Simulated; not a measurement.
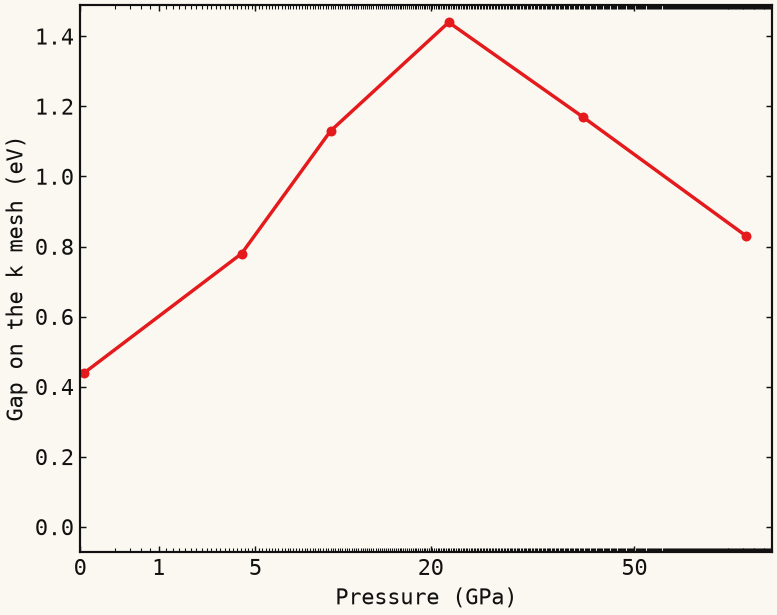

Smallest gap on the k mesh (the pressure axis goes as the square root).

System: zincblende InP, space group F-43m, 2 atoms in the primitive cell; at the first point, cubic a = 5.960 Å, relaxed at zero pressure beforehand. The cell is squeezed uniformly and kept in this structure, whether or not it stays the stable one. PBE, all-electron LAPW, no spin polarisation, no spin-orbit coupling, 11×11×11 k mesh, Fermi-Dirac smearing of 0.1 eV.

How does the gap change along the series?

The gap first widens from 0.44 eV to 1.44 eV at 22 GPa, then narrows to 0.83 eV at 72 GPa.

```
pressure  gap (eV)  V/V0
   0 GPa      0.44  1.00
   4 GPa      0.78  0.94
  10 GPa      1.13  0.88
  22 GPa      1.44  0.80
  41 GPa      1.17  0.72
  72 GPa      0.83  0.64
```

Spin-orbit coupling is left out, which matters for In. LDA, GGA and most meta-GGA functionals understate gaps. A mesh with an odd division misses points of the zone boundary, where band edges can lie.

Run times: 6 timed runs behind this (inputs of 2 atoms) needed 13 to 20 s of wall time each (median 16 s), on one thread of Intel Xeon Platinum 8488C (Sapphire Rapids). The hosts were shared, so the times are rough. The program was a development build.
